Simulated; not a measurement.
## Run report: MnSb, density-of-states calculation (part 2 of 2)

MnSb (P1, 8 atoms in the cell); DFT with PBE, PAW plane waves, U = 4.34 eV, J = 0.58 eV on Mn d, spin-polarised; cutoff 420 eV, 3×5×3 k-mesh, Fermi–Dirac smearing, collinear spins. The structure is a deliberately distorted cell.

**What the program printed, continued**
```
  k-point 2 ↑: bands = ["-69.1129", "-69.1046", "-69.0977", "-69.0715", "-37.9249", "-37.9118", "-37.8919", "-37.8870", "-37.8790", "-37.8714", "-37.8489", "-37.8384", "-37.8248", "-37.8107", "-37.7950", "-37.7616", "-15.9043", "-15.8750", "-15.8670", "-15.8592", "-15.8580", "-15.8502", "-15.8378", "-15.8310", "-15.8256", "-15.8230", "-15.8011", "-15.7927", "-15.7874", "-15.7811", "-15.7766", "-15.7752", "-15.7728", "-15.7677", "-15.7672", "-15.7648", "1.4175", "2.4806", "3.2734", "3.5750", "6.5355", "6.6881", "6.8589", "6.9379", "7.0091", "7.0720", "7.2016", "7.2789", "7.3766", "7.4931", "7.5820", "7.6122", "7.7363", "7.7777", "7.9329", "8.0175", "8.0644", "8.1200", "8.1378", "8.2463", "8.9594", "10.0065", "10.3303", "10.8356", "11.8656", "12.1564", "12.6689", "13.4102", "13.5668", "13.7958", "14.8064", "15.1569", "16.4521", "17.1265", "17.3442", "17.6750", "17.8646", "18.0220", "19.2357", "19.4386", "19.6057", "19.9129", "20.7489"]
  k-point 22 ↓: bands = ["-64.7179", "-64.7120", "-64.6874", "-64.6633", "-33.6177", "-33.5702", "-33.5695", "-33.5542", "-33.5465", "-33.5384", "-33.5352", "-33.5279", "-33.5205", "-33.5083", "-33.4905", "-33.4605", "-15.9359", "-15.9083", "-15.8977", "-15.8929", "-15.8889", "-15.8857", "-15.8720", "-15.8639", "-15.8609", "-15.8541", "-15.8355", "-15.8285", "-15.8242", "-15.8170", "-15.8134", "-15.8069", "-15.8044", "-15.8033", "-15.7986", "-15.7935", "2.8678", "3.1486", "3.6313", "3.7792", "7.5327", "7.6478", "7.8314", "9.2828", "9.6103", "10.2920", "10.3916", "10.5835", "10.9675", "11.0924", "11.3182", "11.6820", "13.2260", "13.9512", "14.3141", "14.4940", "14.5380", "14.6945", "14.8163", "14.8988", "15.0379", "15.0860", "15.2251", "15.4315", "15.5354", "15.7038", "15.7758", "15.8488", "16.0637", "16.3064", "16.7121", "16.9309", "17.3713", "18.0013", "18.2531", "18.4134", "18.9281", "19.4938", "19.7101", "20.4275", "21.2572", "22.6898", "22.8685"]
Occupation matrices written to [file]
--- Löwdin populations: 8 sites ---
  site symbol       q [e]    m [muB]
     0     Sb     15.6623    -0.3205
     1     Sb     15.6762    -0.2995
     2     Sb     15.6722    -0.2790
     3     Sb     15.6688    -0.3142
     4     Mn     14.1652     4.3006
     5     Mn     14.1591     4.2775
     6     Mn     14.1587     4.3022
     7     Mn     14.1710     4.2892
  spilling = 0.005556 (of n_electrons = 120.000000)
--- Bader charges: 8 sites ---
  site symbol  charge [e]  shift [e]    m [muB]
     0     Sb     -0.6070     0.0008    -0.2240
     1     Sb     -0.6219     0.0009    -0.2022
     2     Sb     -0.6152     0.0006    -0.1820
     3     Sb     -0.6149     0.0006    -0.2206
     4     Mn      0.6045     0.0008     4.2411
     5     Mn      0.6269     0.0009     4.2149
     6     Mn      0.6187     0.0008     4.2387
     7     Mn      0.6089     0.0003     4.2312
  estimated error of the sums over rays = 6.3e-4 e
```

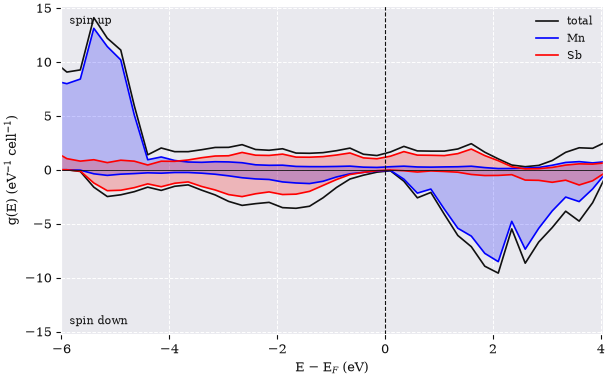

Density of states (projected on Löwdin-orthogonalised atomic shells), with energies from the Fermi level. There are states at the Fermi level: a metal at this level of theory.

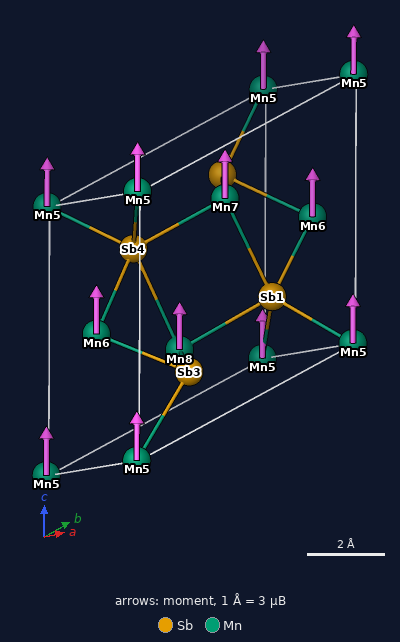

Magnetic moments of the sites as pink arrows (ball-and-stick view of the cell of the calculation, set on other vectors, seen at an oblique angle; atoms are numbered from 1 in the order of the input); small moments hardly show. The run is collinear, so the axis drawn is arbitrary. Site moments: Mn5 (4.02 μB); Mn7 (4.00 μB); Mn6 (3.99 μB); Mn8 (3.90 μB); Sb4 (−0.14 μB); Sb1 (−0.13 μB); Sb2 (−0.12 μB), among others. They are counted near the atoms and needn't add up to the moment of the cell.

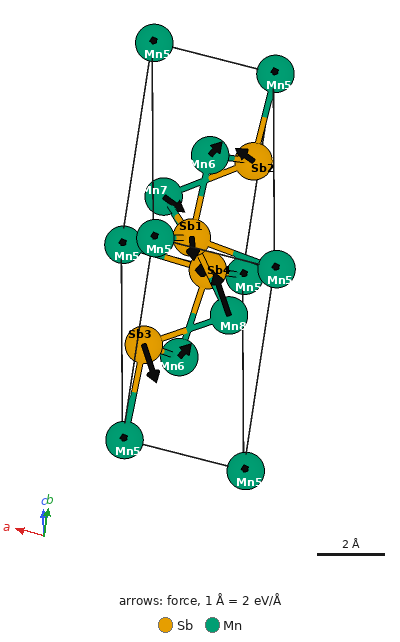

Forces on the atoms as black arrows (ball-and-stick view of the cell of the calculation, set on other vectors, seen at an oblique angle; atoms are numbered from 1 in the order of the input). The largest act on Mn8 (2.98 eV/Å); Sb3 (2.79 eV/Å); Sb1 (1.72 eV/Å); Mn7 (1.64 eV/Å), among others. The geometry is not a stationary point of this energy.

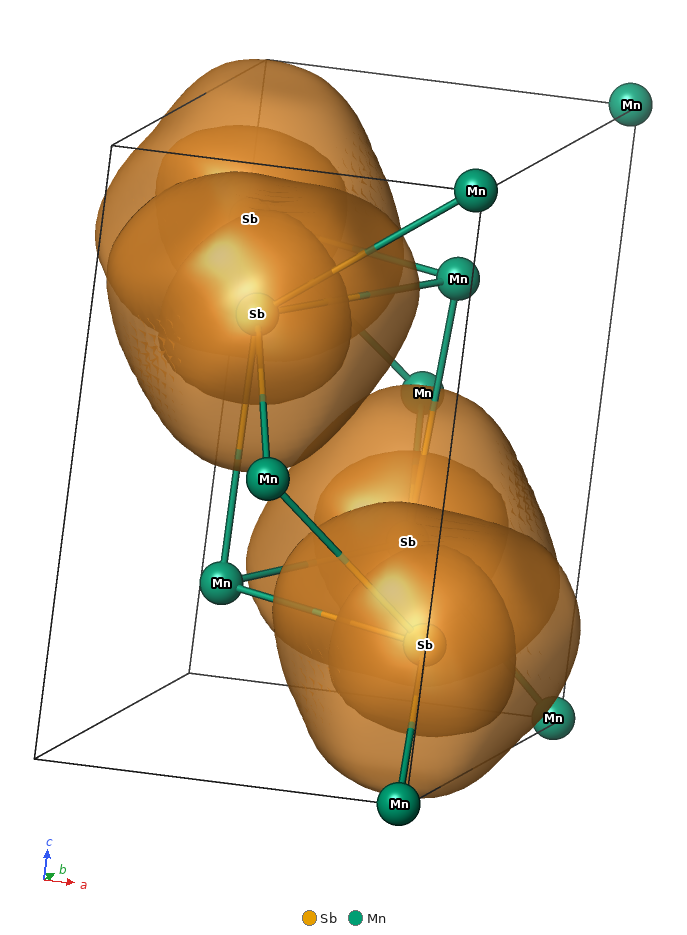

Isosurface of the ELF at 0.4 (orange), seen slightly off an axis. Only the valence region is drawn (cores and ρ < 0.01 e/Å³ removed). Sticks mark near contacts. The outline is the cell set on symmetry axes. Profiles from the grid: Mn–Sb (2.40 Å): the ELF is about 0.50 at the midpoint; no shared electron pair. Mn–Sb (2.55 Å): the ELF is about 0.50 at the midpoint (no localised pair between them). In a PAW calculation such maps are meaningful between the atoms, not at the nuclei.

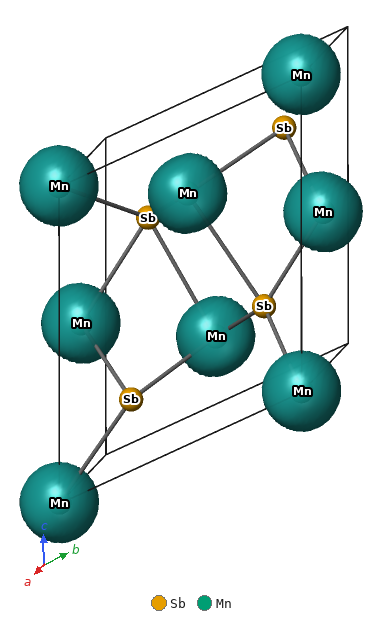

Isosurface of the magnetisation density (up minus down) at +0.3 e/Å³ (teal), seen slightly off an axis. Sticks mark near contacts. The outline is the cell set on symmetry axes. The cell of the calculation (8 atoms) carries 16.1 μB net.

This output came from the following input.

**The input**
```yaml
crystal:
  lattice:
    - [1.881369, 3.6264, -5.828533]
    - [-2.022101, 3.483926, -0.137965]
    - [2.249015, 3.391209, 5.814392]
  atoms:
    - { symbol: Sb, position: [0.066378, 0.311812, 0.2935] }
    - { symbol: Sb, position: [0.539619, 0.356883, 0.782488] }
    - { symbol: Sb, position: [0.491503, 0.617332, 0.215751] }
    - { symbol: Sb, position: [0.960318, 0.689885, 0.717616] }
    - { symbol: Mn, position: [0.998539, 0.019859, 0.002291], spin: 4.5 }
    - { symbol: Mn, position: [0.495432, 0.978944, 0.496906], spin: 4.5 }
    - { symbol: Mn, position: [0.261389, 0.962039, 0.77405], spin: 4.5 }
    - { symbol: Mn, position: [0.736324, 0.017776, 0.235305], spin: 4.5 }
kpoints:
  mp_grid: { grid: [3, 5, 3], shift: [0.5, 0.5, 0.0] }
magnetization:
  spin_polarized: true
scf:
  occupations: { method: fermi_dirac }
  lower_state_search: "off"
  max_iter: 200
hamiltonian:
  pseudopotentials: { kind: paw }
  xc: pbe
  hubbard:
    projectors: all-electron-ortho-atomic
    sites: [{ species: Mn, l: d, u: 4.34, j: 0.58 }]
basis:
  ecutwfc: 420
  fft_grid_basis: typed
output:
  forces: true
  stress: true
  eigenvalues: true
  bader: true
  populations: true
  elf: true
  write_potential: true
  volumetric_format: npy
  dos:
    e_range: [-12, 8]
    de: 0.05
    projected: { site_lists: { Mn: [Mn], Sb: [Sb] } }
  write_density: true
checkpoint:
  read: saved_state
```

Run as:
```bash
dft run input.yaml --threads 1 --pin off --max-ram 2560MiB --backend cpu --events-out ev --progress --plain --runs-dir out
```

**Summary**

| quantity | value |
| --- | --- |
| outcome | converged |
| space group (tolerance 0.01 Å) | P1 (1) |
| electrons treated | 120 |
| free energy | −41525.9102 eV |
| Fermi energy | 13.035 eV |
| net moment of the cell | 16.10 μB |
| integrated absolute moment | 18.15 μB |
| pressure | 13.80 GPa |
| electronic character | metal |
| largest force (length of the vector) | 2.980 eV/Å |
| hardware | 1 thread of Intel Xeon (Sapphire Rapids), 64 GiB of memory available, shared host |
| wall time | 2.3 min |
| peak memory | 0.86 GiB |

**Remarks**

The cell is under a pressure of 13.8 GPa at this level, so it is not at its equilibrium volume.
